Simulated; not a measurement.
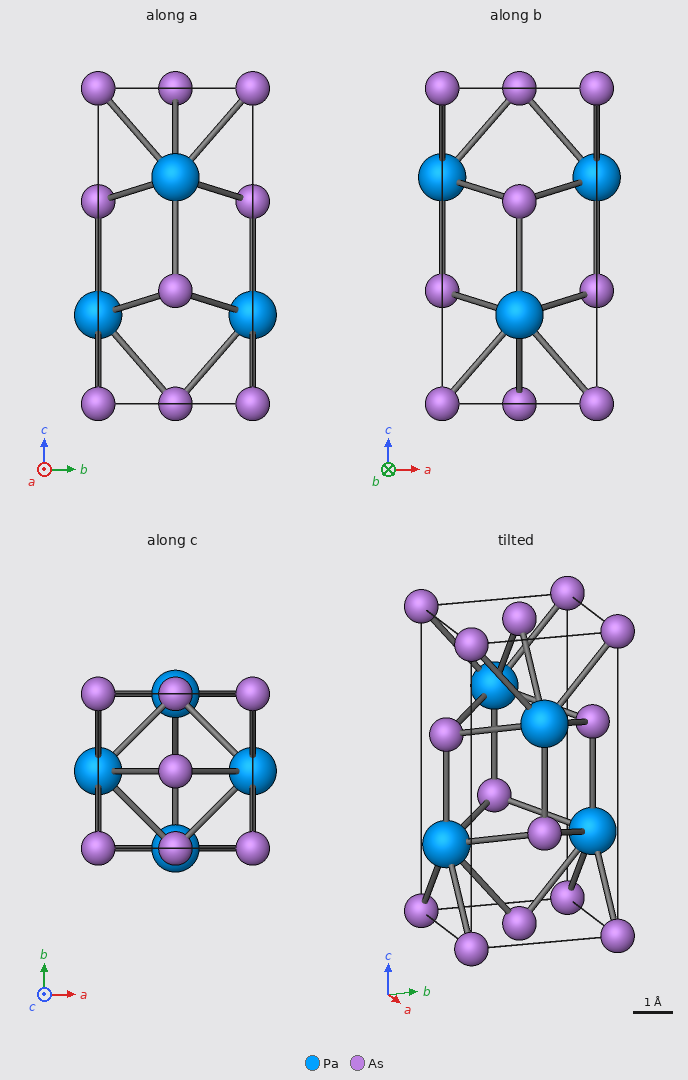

Crystal structure, ball-and-stick style, seen along the a axis, along the b axis, along the c axis and slightly off an axis. Atoms at the boundary of the conventional unit cell (the box) are drawn once for each face, edge or corner they touch.

Lattice parameters: a = 4.0238 Å, b = 4.0238 Å, c = 8.2150 Å, α = 90.000°, β = 90.000°, γ = 90.000°.

> Put the structure into a CIF with its space group and independent sites, with free fractional coordinates to two decimals.

```cif
data_structure
_symmetry_space_group_name_H-M 'P 4/n m m :1'
_symmetry_Int_Tables_number 129
_cell_length_a 4.0238
_cell_length_b 4.0238
_cell_length_c 8.2150
_cell_angle_alpha 90.000
_cell_angle_beta 90.000
_cell_angle_gamma 90.000
_cell_volume 133.01
loop_
_atom_site_label
_atom_site_type_symbol
_atom_site_symmetry_multiplicity
_atom_site_Wyckoff_symbol
_atom_site_fract_x
_atom_site_fract_y
_atom_site_fract_z
_atom_site_occupancy
Pa1 Pa 2 c 0.50 0.00 0.28 1
As1 As 2 c 0.50 0.00 0.64 1
As2 As 2 a 0.00 0.00 0.00 1
```

The initial geometry was a structure type known for this compound. It was relaxed with DFT PBEsol, scalar-relativistic, plane waves, PAW under a constraint or pressure on the cell, so some stress remains.

At this level of theory the cell isn't at rest (stretched, at -6 GPa), so its distances can differ from those at equilibrium, the more so the softer the solid.

Timing: a run of the PBEsol fixed-volume relaxation behind this (6 atoms in its input) took 22 s on 4 threads of Arm Neoverse V1, with a peak memory of 0.68 GiB. Launch command: `dft run input.yaml --threads 4 --pin off --max-ram 8192MiB --backend cpu --events-out ev --progress --plain --runs-dir out`. The host was shared, and the program was a development build.
